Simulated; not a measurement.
**What a change does: geometry relaxation on Ga₂O**

System: Ga₂O (P-3m1, 6 atoms in the cell).
Method of run 1: DFT PBE, scalar-relativistic, plane waves, PAW, no spin polarisation.

Text and figures count atoms from 1; the logs count them from 0 in places.

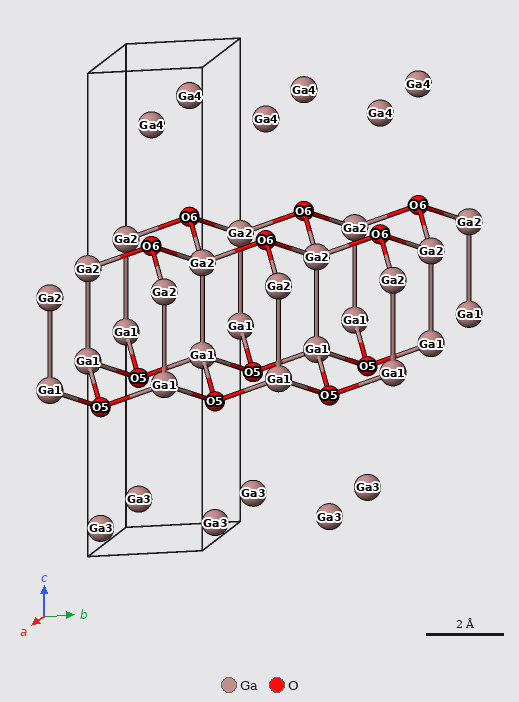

Figure 1. The structure as given in the input (ball-and-stick view of the cell of the calculation, repeated 2 × 3 × 1, seen slightly off an axis; atoms are numbered from 1 in the order of the input).

**Input file, run 1**
```yaml
crystal:
  lattice:
    - [3.0595560477, 0.0, 0.0]
    - [-1.5297780238, 2.6496532616, 0.0]
    - [0.0, 0.0, 13.1663977659]
  atoms:
    - { symbol: Ga, position: [0.0, 0.0, 0.4042026647] }
    - { symbol: Ga, position: [0.0, 0.0, 0.5957973353] }
    - { symbol: Ga, position: [0.6666666667, 0.3333333333, 0.0945923409] }
    - { symbol: Ga, position: [0.3333333333, 0.6666666667, 0.9054076591] }
    - { symbol: O, position: [0.6666666667, 0.3333333333, 0.3454115725] }
    - { symbol: O, position: [0.3333333333, 0.6666666667, 0.6545884275] }
basis:
  ecutwfc: 420
kpoints:
  mp_grid: { grid: [12, 12, 4] }
hamiltonian:
  xc: pbe
scf:
  occupations: { method: fermi_dirac, width: 0.15 }
output:
  forces: true
  stress: true
  eigenvalues: true
relax:
  adjacent_minimum: "off"
  f_tol: 0.001
  max_steps: 60
  cell: { stress_tol: 0.01 }
```

Command:
```bash
dft run input.yaml --threads 2 --pin off --max-ram 6144MiB --backend cpu --events-out ev --progress --plain --runs-dir out
```

Hardware: 2 threads of Intel Xeon (Granite Rapids), 176 GiB of memory available, shared host.

**Output, shortened to warnings, some set-up lines, iterations and results (run 1)**
```
Basis set: ecut = 420 eV, 2061 PW (Γ), exchange–correlation on 48×48×180 points (8 copies of the dense FFT grid, shifted against one another)
Symmetry: 12 space group operations
k-points: 69 of 576
Initial density: superposition of atomic densities (neutral atoms: chi_scale 0, normalization atom), corrected by the library's trained network
[...]
SCF iter   1: F=—  HF=-16267.263689 eV  |F-HF|=—  |Δ(HF+E_count)|=         —  Δρ=5.45e-3  dr2=1.09e-1  ethr=1.77e-3  ⟨swp⟩=5.4  Hψ=9975  notcnv=0  defer=5
SCF iter   2: F=—  HF=-16267.257065 eV  |F-HF|=—  |Δ(HF+E_count)|=   6.62e-3  Δρ=7.25e-3  dr2=5.22e-2  ethr=1.71e-4  ⟨swp⟩=2.0  Hψ=5048  notcnv=0  defer=9
SCF iter   3: F=—  HF=-16267.245351 eV  |F-HF|=—  |Δ(HF+E_count)|=   1.17e-2  Δρ=1.36e-3  dr2=2.95e-3  ethr=8.16e-5  ⟨swp⟩=2.0  Hψ=4853  notcnv=0  defer=9
SCF iter   4: F=—  HF=-16267.244736 eV  |F-HF|=—  |Δ(HF+E_count)|=   6.15e-4  Δρ=2.26e-4  dr2=1.07e-4  ethr=4.61e-6  ⟨swp⟩=2.0  Hψ=3303  notcnv=0  defer=9
SCF iter   5: F=—  HF=-16267.244754 eV  |F-HF|=—  |Δ(HF+E_count)|=   1.83e-5  Δρ=7.46e-5  dr2=5.47e-6  ethr=1.67e-7  ⟨swp⟩=2.0  Hψ=3304  notcnv=0  defer=9
[... 146 lines ...]
SCF iter   5: F=—  HF=-16267.245760 eV  |F-HF|=—  |Δ(HF+E_count)|=   1.58e-9  Δρ=3.69e-7  dr2=1.36e-10  ethr=4.00e-12  ⟨swp⟩=2.0  Hψ=4832  notcnv=0
SCF iter   6: F=—  HF=-16267.245760 eV  |F-HF|=—  |Δ(HF+E_count)|=  2.11e-10  Δρ=8.43e-8  dr2=1.24e-11  ethr=1.00e-12  ⟨swp⟩=1.9  Hψ=2961  notcnv=0
SCF iter   7: F=-16267.245760 eV  HF=-16267.245760 eV  |F-HF|=1.82e-12  |Δ(HF+E_count)|=  5.46e-12  Δρ=2.74e-8  dr2=1.42e-12  ethr=1.00e-12  ⟨swp⟩=5.4  Hψ=12098  notcnv=0
SCF 16 converged in 7 iterations: F = -16267.245760 eV  dr2 = 1.42e-12
relax step  16: F+E_penalty+E_count = -16267.24575966 eV  Δ(F+E_penalty+E_count) = -3.505e-4 eV  max|allowed force component| = 2.978e-5 eV/Å  Δτ_max = 0.0000 Å  P = +0.001 …
basis re-selected at this cell: Δ(F+E_penalty+E_count) = -3.505e-4 eV, ΔP = +0.001 GPa vs the last step (what re-selecting the basis moved, of the pressure what is left beyond the Pulay correction that the steps carried, after the strain that the cell walked since its last selection, with what the …
SCF converged after 7 iterations
Free energy (F): -16267.245760 eV
Harris-Foulkes:  -16267.245760 eV  (|F-HF|=1.82e-12)
Internal energy: -16267.156980 eV  (E = F + TS)
E sigma→0 (E₀):  -16267.201370 eV
Entropy (-TS):   -0.088780 eV (-14.797 meV/atom)
Fermi energy:    7.360342 eV
--- Per-component energies (eV) ---
  E_band       = -319.371331
  E_kinetic    = 807.208119
  E_local      = -10041.245951  (includes V_loc(G=0)·N_el)
  E_nonlocal   = 1795.554081
  E_hartree    = 4624.771130
  E_xc         = -421.192631
  E_vxc        = -416.178387  (∫ρ·V_xc dr)
  E_paw        = -8270.168020  (= ΣΔE_a)
  E_vpaw       = -1714.255944  (= ΣTr[D̂ρ^β])
  E_aug_tail   = 0.004538  (compensation charges beyond the density's cutoff)
  E_ewald      = -4762.088245
  E_smearing   = -0.088780  (= −TS)
  E_closure    = -0.000000  (closes the sum)
  Σ components = -16267.245760   (vs F -16267.245760, Δ=0.00e0)
--- Forces (eV/Å), atoms counted from 1 ---
  atom   1  Ga    -0.00000000    -0.00000000    -0.00002978
  atom   2  Ga     0.00000000     0.00000000     0.00002978
  atom   3  Ga    -0.00000000    -0.00000000    -0.00001289
  atom   4  Ga     0.00000000     0.00000000     0.00001289
  atom   5  O     -0.00000000    -0.00000000     0.00002285
  atom   6  O      0.00000000     0.00000000    -0.00002285
  max |Σ_I F_I| component: 1.27e-17 eV/Å
--- Stress (GPa, compression-positive) ---
       -0.001190      -0.000000       0.000000
        0.000000      -0.001190       0.000000
        0.000000       0.000000       0.005443
  P = ⅓ Tr σ = 0.0010 GPa (0.010 kbar)
--- Relaxed structure (13 steps of the walk, 10 accepted, 3 SCFs on fresh bases) ---
  F+E_penalty+E_count = -16267.24575966 eV   max|allowed force component| = 2.978e-5 eV/Å   (the final SCF, on the basis selected at the relaxed cell)
  cell:  # Å, volume = 108.3012 Å³
    - [3.0552007146248568, -2.8826471882630284e-11, 2.7391554603933757e-18]
    - [-1.5276003572874641, 2.6458814325399103, -1.581452142420264e-18]
[...]
```

For run 2 the input was changed thus:
```diff
-  occupations: { method: fermi_dirac, width: 0.15 }
+  occupations: { method: gaussian, width: 0.1 }
-  f_tol: 0.001
-  max_steps: 60
-  cell: { stress_tol: 0.01 }
+  f_tol: 0.005
+  max_steps: 80
+  cell: { stress_tol: 0.05 }
```

What does this change do to the results?

The total energy of run 2 is 0.38 meV per atom lower, which comes with the changed settings and measures no stability. The volume per atom goes from 18.05 to 17.79 Å³. The SCF takes 12 iterations over all geometry steps against 124. On the same kind of shared host run 2 took about 0.12 times as long.

**Output, shortened to warnings, some set-up lines, iterations and results (run 2)**
```
Basis set: ecut = 420 eV, 2061 PW (Γ), exchange–correlation on 48×48×180 points (8 copies of the dense FFT grid, shifted against one another)
Symmetry: 12 space group operations
k-points: 69 of 576
Initial density: superposition of atomic densities (neutral atoms: chi_scale 0, normalization atom), corrected by the library's trained network
[...]
SCF iter   1: F=—  HF=-16267.227764 eV  |F-HF|=—  |Δ(HF+E_count)|=         —  Δρ=5.54e-3  dr2=1.25e-1  ethr=1.77e-3  ⟨swp⟩=5.5  Hψ=9797  notcnv=0  defer=3
SCF iter   2: F=—  HF=-16267.220408 eV  |F-HF|=—  |Δ(HF+E_count)|=   7.36e-3  Δρ=7.71e-3  dr2=6.21e-2  ethr=1.95e-4  ⟨swp⟩=2.0  Hψ=4719  notcnv=0  defer=93
SCF iter   3: F=—  HF=-16267.206728 eV  |F-HF|=—  |Δ(HF+E_count)|=   1.37e-2  Δρ=1.22e-3  dr2=3.97e-3  ethr=9.70e-5  ⟨swp⟩=2.0  Hψ=4575  notcnv=0  defer=93
SCF iter   4: F=—  HF=-16267.205972 eV  |F-HF|=—  |Δ(HF+E_count)|=   7.56e-4  Δρ=2.36e-4  dr2=1.03e-4  ethr=6.20e-6  ⟨swp⟩=2.0  Hψ=3127  notcnv=0  defer=93
SCF iter   5: F=—  HF=-16267.205991 eV  |F-HF|=—  |Δ(HF+E_count)|=   1.84e-5  Δρ=8.47e-5  dr2=6.31e-6  ethr=1.61e-7  ⟨swp⟩=2.3  Hψ=3862  notcnv=0  defer=87
[...]
SCF 1 converged in 7 iterations: F = -16267.205962 eV  dr2 = 5.87e-8
[...]
SCF iter   3: F=—  HF=-16267.205962 eV  |F-HF|=—  |Δ(HF+E_count)|=   1.44e-9  Δρ=3.31e-6  dr2=9.88e-9  ethr=2.24e-11  ⟨swp⟩=2.0  Hψ=4904  notcnv=0
SCF iter   4: F=—  HF=-16267.205962 eV  |F-HF|=—  |Δ(HF+E_count)|=   4.63e-9  Δρ=1.29e-6  dr2=1.47e-9  ethr=1.54e-11  ⟨swp⟩=2.0  Hψ=4748  notcnv=0
SCF iter   5: F=-16267.205962 eV  HF=-16267.205962 eV  |F-HF|=2.91e-11  |Δ(HF+E_count)|=  5.31e-10  Δρ=1.84e-7  dr2=4.94e-11  ethr=1.00e-12  ⟨swp⟩=3.3  Hψ=12379  notcnv=0
SCF 2 converged in 5 iterations: F = -16267.205962 eV  dr2 = 4.94e-11
relax step   2: F+E_penalty+E_count = -16267.20596249 eV  Δ(F+E_penalty+E_count) = -2.209e-8 eV  max|allowed force component| = 1.562e-3 eV/Å  Δτ_max = 0.0000 Å  P = +0.005 …
basis re-selected at this cell: Δ(F+E_penalty+E_count) = -2.209e-8 eV, ΔP = -0.000 GPa vs the last step (what re-selecting the basis moved, of the pressure what is left beyond the Pulay correction that the steps carried, after the strain that the cell walked since its last selection, with what the …
SCF converged after 5 iterations
Free energy (F): -16267.205962 eV
Harris-Foulkes:  -16267.205962 eV  (|F-HF|=2.91e-11)
Internal energy: -16267.201371 eV  (E = F + TS)
E sigma→0 (E₀):  -16267.203667 eV
Entropy (-TS):   -0.004591 eV (-0.765 meV/atom)
Fermi energy:    7.584299 eV
--- Per-component energies (eV) ---
  E_band       = -307.996585
  E_kinetic    = 807.198380
  E_local      = -9818.554889  (includes V_loc(G=0)·N_el)
  E_nonlocal   = 1795.421092
  E_hartree    = 4519.102677
  E_xc         = -421.286242
  E_vxc        = -416.296486  (∫ρ·V_xc dr)
  E_paw        = -8269.991460  (= ΣΔE_a)
  E_vpaw       = -1713.974832  (= ΣTr[D̂ρ^β])
  E_aug_tail   = 0.004470  (compensation charges beyond the density's cutoff)
  E_ewald      = -4879.095400
  E_smearing   = -0.004591  (= −TS)
  E_closure    = -0.000000  (closes the sum)
  Σ components = -16267.205962   (vs F -16267.205962, Δ=0.00e0)
--- Forces (eV/Å), atoms counted from 1 ---
  atom   1  Ga    -0.00000000     0.00000000     0.00035027
  atom   2  Ga     0.00000000    -0.00000000    -0.00035027
  atom   3  Ga    -0.00000000    -0.00000000    -0.00156167
  atom   4  Ga     0.00000000     0.00000000     0.00156167
  atom   5  O     -0.00000000    -0.00000000     0.00123697
  atom   6  O      0.00000000     0.00000000    -0.00123697
  max |Σ_I F_I| component: 3.47e-18 eV/Å
--- Stress (GPa, compression-positive) ---
       -0.016361       0.000000      -0.000000
        0.000000      -0.016361      -0.000000
       -0.000000      -0.000000       0.048435
  P = ⅓ Tr σ = 0.0052 GPa (0.052 kbar)
--- Relaxed structure (1 steps of the walk, 1 accepted, 1 SCFs on fresh bases) ---
  F+E_penalty+E_count = -16267.20596249 eV   max|allowed force component| = 1.562e-3 eV/Å   (the final SCF, on the basis selected at the relaxed cell)
  cell:  # Å, volume = 106.7369 Å³
    - [3.0595560476939303, -2.8867564837394408e-11, 0.0]
    - [-1.5297780238219651, 2.6496532616196906, 0.0]
    - [0.0, 0.0, 13.1663977659]
  atoms:
    - { symbol: Ga, position: [0.0, 0.0, 0.4042026647] }
[...]
```

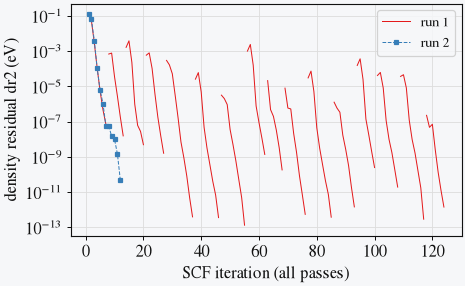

Figure 2. Convergence of the two runs: density residual dr2 against the SCF iteration. A break in a curve parts two SCF passes. Run 1 takes 124 iterations in all, and run 2 takes 12.

**The two runs side by side**

```tsv
quantity	run 1	run 2
outcome	converged	converged
free energy per atom (eV)	−2711.2076	−2711.2010
energy per atom, smearing taken to zero (eV)	−2711.2002	−2711.2006
gap on the mesh (eV)	0.00	0.00
pressure (GPa)	0.00	0.01
volume per atom (Å³)	18.05	17.79
largest force (eV/Å)	0.000	0.002
SCF iterations	124	12
irreducible k-points	69	69
wall time (shared host)	1.9 min	14 s
```

For run 1: Results are sensitive to the k-point mesh.
